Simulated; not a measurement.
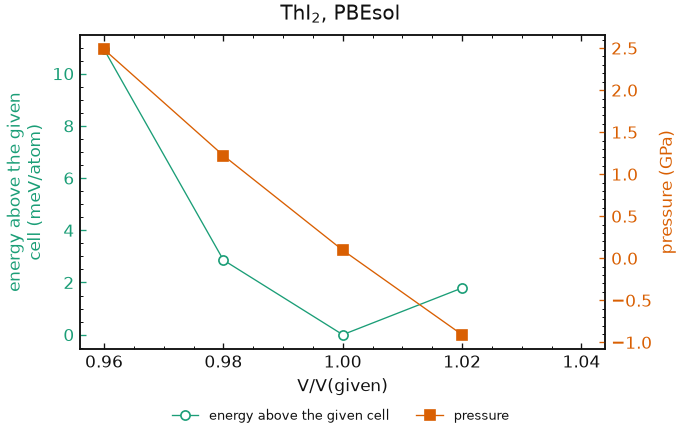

The picture above shows the energy above the given cell and pressure against V/V(given) for ThI₂, space group Fm-3m (No. 225) (cell built by us, not taken from a database).

Cell as given: a = 5.293 Å, b = 5.293 Å, c = 5.293 Å, α = 60.00°, β = 60.00°, γ = 60.00°; 3 atoms.

Method: plane-wave density functional theory, PAW datasets, Gaussian smearing 0.05 eV: equation of state, the given cell scaled in volume with shape and atoms relaxed at each volume (as far as symmetry leaves them free); third-order Birch-Murnaghan fit. Level: PBEsol, no spin polarisation.

PAW set soft_2; wave cutoff 420 eV; k mesh 8×8×8.

V(given) is 34.94 Å³/atom.

The point at V/V(given) 1.04 is left out of the plot. What does the calculation give there?

```csv
V/V(given),energy above the given cell (meV/atom),pressure (GPa)
1.04,7.74,-1.803
```

Time and hardware: 5 of the runs behind this (PBEsol single point; inputs of 3 atoms) needed 3.1 to 14 s of wall time each (median 3.2 s), on 4 threads of Arm Neoverse N1. The hosts were shared, and the program was a development build.
